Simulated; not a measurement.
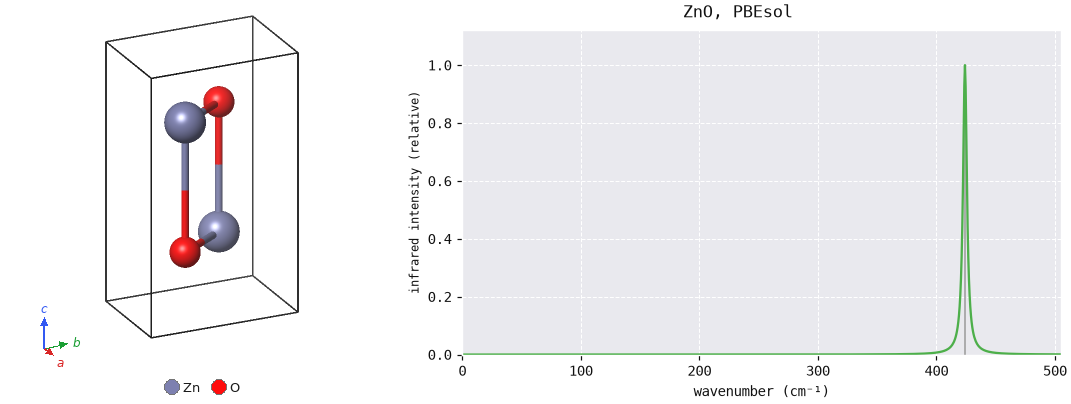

The picture above shows the infrared spectrum of the zone-centre phonons for ZnO, space group P6_3/mmc (No. 194) (cell built by us, not taken from a database). Lines are broadened by Lorentzians of 4 cm⁻¹ full width; the spectrum is scaled to its strongest line. These are zero-field (TO) frequencies; inactive modes don't show. Modes with imaginary frequency are left out of the spectrum. The conventional cell is drawn beside the plot.

The given structure:
```
CELL_PARAMETERS angstrom
3.40992 0.00000 0.00000
-1.70496 2.95307 0.00000
0.00000 0.00000 4.48869
ATOMIC_POSITIONS crystal
Zn 0.33333 0.66667 0.25000
Zn 0.66667 0.33333 0.75000
O 0.66667 0.33333 0.25000
O 0.33333 0.66667 0.75000
```

Method: perturbation theory at the zone centre of a relaxed insulator, optical modes (intensities summed over a level), dielectric tensors and Born charges, a negative frequency is imaginary, spin-unpolarised plane waves. Level: PBEsol.

```json
{"setting": "periodic directions", "value": "3"}
{"setting": "potentials", "value": "PAW"}
{"setting": "wave cutoff", "value": "420 eV"}
{"setting": "k mesh", "value": "9×9×6"}
```

### Which are the strongest infrared lines?

The strongest infrared line is at 424.0 cm⁻¹, the only infrared-active level among the modes of real frequency.

Note: response not fully shown to be converged on the k mesh.

The computed values:

```json
{"frequency (cm⁻¹)": "-108.2", "degeneracy": "1", "infrared ((debye/Å)²/amu)": "19.6"}
{"frequency (cm⁻¹)": "127.8", "degeneracy": "2", "infrared ((debye/Å)²/amu)": "0"}
{"frequency (cm⁻¹)": "171.7", "degeneracy": "1", "infrared ((debye/Å)²/amu)": "0"}
{"frequency (cm⁻¹)": "386.3", "degeneracy": "1", "infrared ((debye/Å)²/amu)": "0"}
{"frequency (cm⁻¹)": "424.0", "degeneracy": "2", "infrared ((debye/Å)²/amu)": "32.6"}
{"frequency (cm⁻¹)": "462.0", "degeneracy": "2", "infrared ((debye/Å)²/amu)": "0"}
```

Cost: the PBEsol phonon run behind this took 3.7 min on 2 threads (processor not recorded). Command: `dft run input.yaml --threads 2 --pin off --max-ram 2211MiB --backend cpu --events-out ev --progress --plain --runs-dir out`. The program was a development build.
